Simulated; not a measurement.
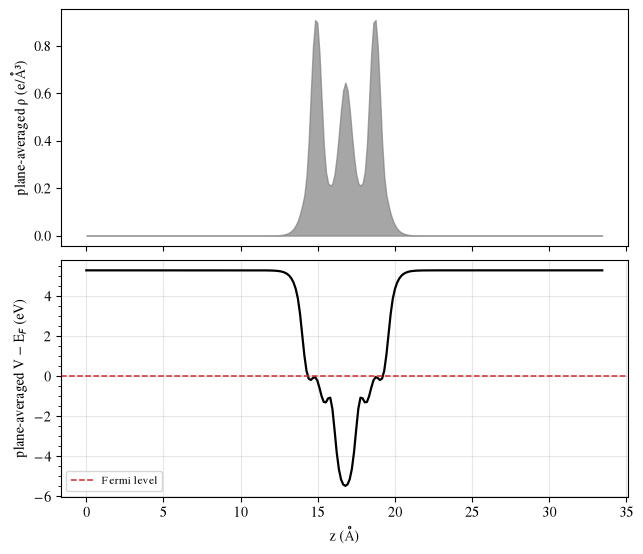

PbI₂ (slab). Plane average of the electrostatic potential (local pseudopotential plus Hartree) felt by an electron and of the valence electron density across the slab.

The calculation used DFT PBE+D3(BJ), spin-orbit coupling, plane waves, PAW.

In a PAW calculation such maps are meaningful between the atoms, not at the nuclei.

How far above the Fermi level of the calculation is the vacuum level?

5.3 eV. The slab has a gap, so where the Fermi level lies in it, or at its edge, is a convention, and this isn't a work function in the metallic sense.

What are the slab's thickness and the vacuum gap?

The outermost nuclei are 3.8 Å apart, in 3 atomic planes; the rest of the cell's height, 29.8 Å, is vacuum.

Run time: the PBE+D3(BJ) single point with spin-orbit coupling behind this (3 atoms in its input) needed 35 s on 8 threads of Intel Xeon Platinum 8488C (Sapphire Rapids). The host was shared, and the program was a development build.
